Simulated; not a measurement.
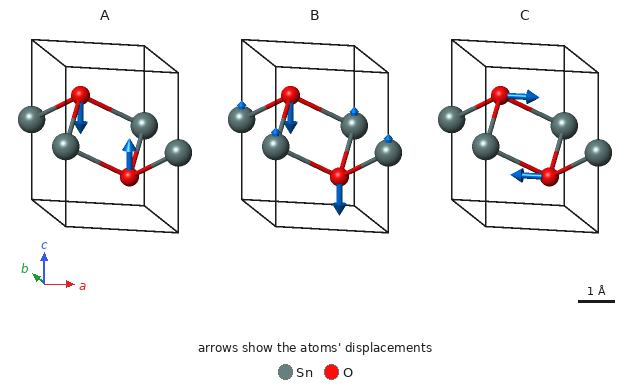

Modes of solid SnO₂ (a generated structure), space group P-3m1 (No. 164), at the zone centre (one member of each degenerate set). Displacements are drawn as blue arrows; their common scale and sign are arbitrary. A ball-and-stick model of the cell of the calculation, seen slightly off an axis.

The calculation used an electronic-structure code, DFT PBE+D3(BJ), scalar-relativistic, plane waves, PAW.

Frequencies are those without the non-analytic (LO–TO) term.

### Which are infrared-active and which Raman-active?

A is A₁g, Raman-active by symmetry (488 cm⁻¹). B is A₂u, infrared-active by symmetry (456 cm⁻¹). C is E_g, Raman-active by symmetry (441 cm⁻¹). The crystal has a centre of inversion, so no mode is both.

Run time: the PBE+D3(BJ) phonon run behind this took 12 min (wall time) on one thread of Arm Neoverse V2, with a peak memory of 1.2 GiB. The host was shared, so the time is rough. The program was a development build.
